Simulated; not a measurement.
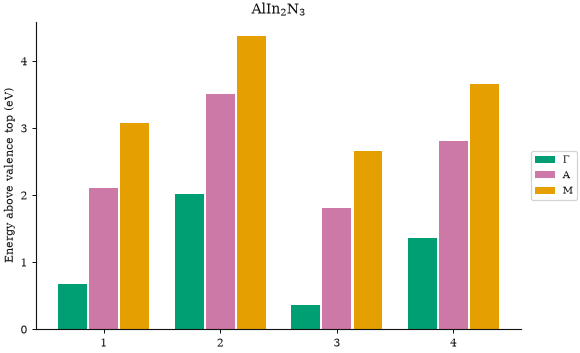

Lowest conduction level at each named k point, counted from the valence-band top at Γ, by several methods on one cell of AlIn2N3 (ordered alloy on zincblende lattice), space group P3m1, 6 atoms in the cell, relaxed with r2SCAN; a = 3.379 Å, c = 8.384 Å (hexagonal axes). All runs are without spin-orbit coupling and carry no moments. The cell is at 4 GPa in PBE.

Question: Which column is which method? They are PBE0, HSE06, PBE and r2SCAN.

Answer: 1 is r2SCAN; 2 is PBE0; 3 is PBE; 4 is HSE06.

| method | program | Γ (eV) | A (eV) | M (eV) |
| --- | --- | --- | --- | --- |
| PBE | unnamed code | 0.36 | 1.81 | 2.66 |
| r2SCAN | unnamed code | 0.68 | 2.11 | 3.07 |
| HSE06 | unnamed code | 1.36 | 2.81 | 3.66 |
| PBE0 | unnamed code | 2.02 | 3.51 | 4.37 |

Question: Does HSE06 shift these levels rigidly from PBE?

Answer: The shifts are +1.00 eV at Γ, +1.00 eV at A and +1.00 eV at M, and at points that aren't plotted +1.06 eV (L), +1.10 eV (K) and +1.12 eV (H): over the named points that both runs hold, a spread of 0.12 eV on a mean of 1.05 eV, so one shift describes them well.

Settings. PBE: built-in PAW set, 12×12×4 k mesh, 420 eV cutoff, Fermi-Dirac smearing of 0.02 eV. r2SCAN: built-in PAW set, 12×12×4 k mesh, 500 eV cutoff, fixed occupations. HSE06: built-in PAW set, 6×6×2 k mesh, 420 eV cutoff, fixed occupations. PBE0: built-in PAW set, 6×6×2 k mesh, 420 eV cutoff, fixed occupations.

The cell was built by a generator and needn't be a form met in nature. r2SCAN, HSE06 and PBE0: the PAW data sets were made with another functional. LDA, GGA and most meta-GGA functionals understate gaps. HSE06 and PBE0: the k mesh is thin for exact exchange.

Wall times with 6 atoms in the input: PBE band structure, 6 s; r2SCAN single point, 12 s; PBE0 single point, 48 s; HSE06 single point, 50 s. They ran on 4 threads of Arm Neoverse V1. Launch command: `dft run input.yaml --threads 4 --pin off --max-ram 6451MiB --backend cpu --events-out ev --progress --plain --runs-dir out`. Each time covers all that its run computed. The hosts were shared, and the program was a development build.
